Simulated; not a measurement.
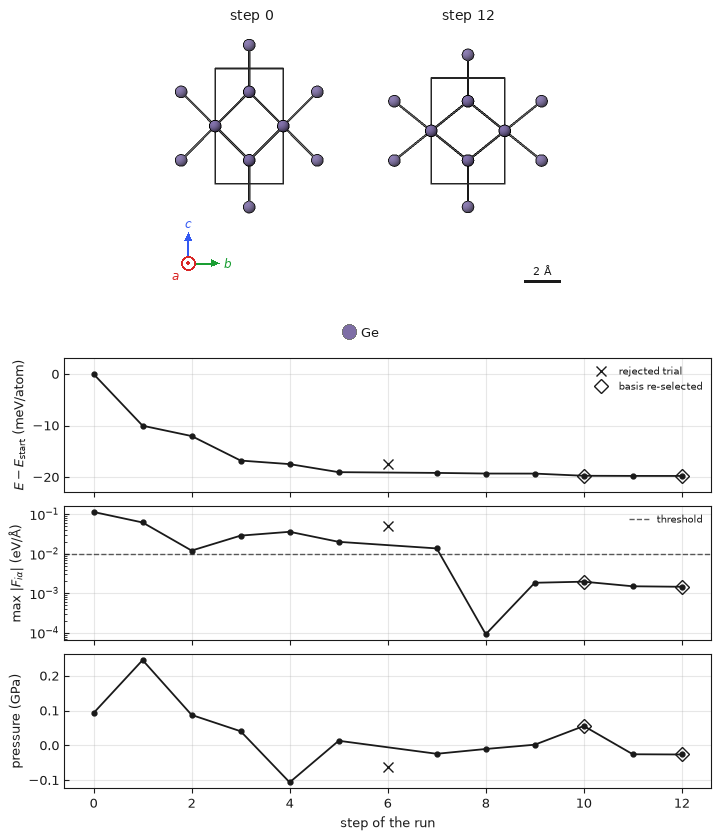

First and last geometry of a relaxation of a crystal of Ge (a generated structure, set up in Pmmm), with the history of the run. A ball-and-stick model of the cell of the calculation, seen along the a axis.

These are results of DFT PBE, scalar-relativistic, plane waves, PAW, not measurements.

The input:
```yaml
crystal:
  lattice:
    - [2.6386025231, 0.0, 0.0]
    - [0.0, 3.8122048612, 0.0]
    - [0.0, 0.0, 6.4550116111]
  atoms:
    - { symbol: Ge, position: [0.5, 0.5, 0.7969999458] }
    - { symbol: Ge, position: [0.5, 0.5, 0.2030000542] }
    - { symbol: Ge, position: [0.5, 0.0, 0.5] }
basis:
  ecutwfc: 420
kpoints:
  mp_grid: { grid: [18, 12, 8] }
hamiltonian:
  xc: pbe
scf:
  occupations: { method: gaussian, width: 0.1 }
output:
  forces: true
  stress: true
  eigenvalues: true
relax:
  adjacent_minimum: "off"
  f_tol: 0.01
  max_steps: 80
  cell: { stress_tol: 0.05 }
```

Run as
```bash
dft run input.yaml --threads 1 --pin off --max-ram 2560MiB --backend cpu --events-out ev --progress --plain --runs-dir out
```

Read the history and describe the run.

It converged. The largest moves relative to the cell, 0.097 Å, are those of Ge1 and Ge2. Ge1 goes along −c. Cell: a 2.639 → 2.734 Å (+3.6 %), b 3.812 → 4.121 Å (+8.1 %), c 6.455 → 5.919 Å (−8.3 %). Volume +2.7 %. Among the contacts that change: Ge1–Ge1 2.639 → 2.734 Å, Ge1–Ge3 2.703 → 2.647 Å, Ge1–Ge2 2.621 → 2.598 Å. Bond angles that change, for instance: Ge3–Ge1–Ge3 89.7° → 102.3°, Ge1–Ge3–Ge2 90.3° → 77.7°, Ge2–Ge1–Ge3 135.2° → 128.9°. The space group stays Pmmm (No. 47). Over 9 accepted moves (12 points after the start) the energy falls by 19.8 meV per atom. The largest force component goes from 0.11 to 0.0015 eV/Å. Pressure: 0.09 GPa at the start and −0.03 GPa at the end. The line search rejected the trial step at point 6 of the run, counted from 0. The SCF was repeated twice at an unchanged geometry on a basis and grid sized afresh for the cell, which shifted the energy by 0.4 meV per atom at most.

Run time: the PBE cell relaxation behind this (3 atoms in its input) needed 5.3 min on one thread of Arm Neoverse V2, with a peak memory of 0.68 GiB. The host was shared, so the time is rough. The program was a development build.
